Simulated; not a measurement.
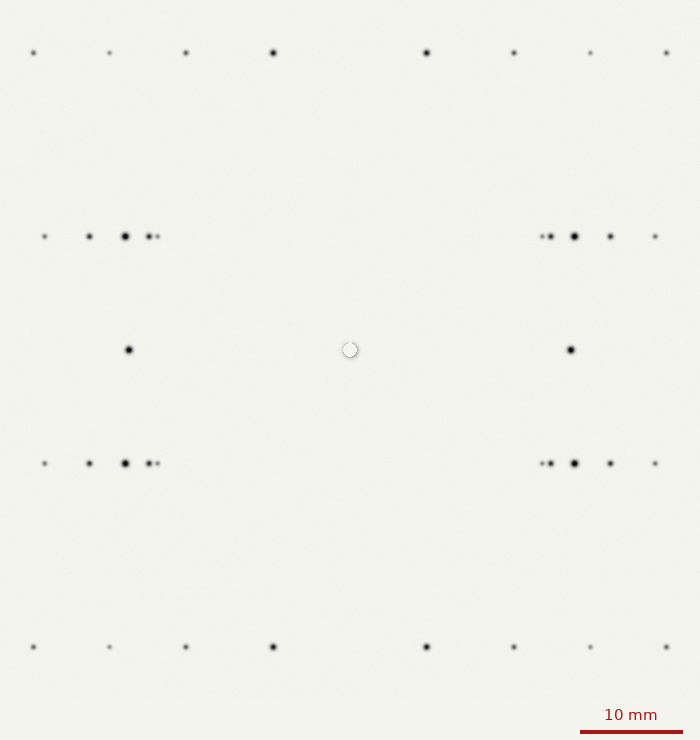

Simulated X-ray rotation photograph: Co Kα radiation (λ = 1.7902 Å), cylindrical film of radius 30.0 mm unrolled, rotation axis vertical and normal to the beam, kinematic intensities without Lorentz or polarisation factors, the film spanning ±63° about the beam; spots down to d = 1.58 Å.

Q: Measure the layer lines and find the identity period along the axis.

A: The first layer line lies 11.2 mm from the equator, so tan ν = 0.373, sin ν = 0.349 and the period is λ/sin ν = 5.13 Å. Further lines follow at 29.3 mm.

The crystal is Ta, space group P6_3/mmc (No. 194), a = 2.96 Å, c = 10.08 Å (hexagonal axes). Structure: coordinates from a relaxation with DFT, RPBE, plane waves (420 eV) with PAW, scalar-relativistic; the starting structure was generated, so it need not be a known form of this composition.

Q: About which axis was it rotated?

A: About [210] (or an equivalent direction), whose length in the conventional cell is 5.127 Å.

Time and hardware: the RPBE relaxation behind this (4 atoms in its input) took 19 s of wall time on 2 threads (processor not recorded). The program was a development build.
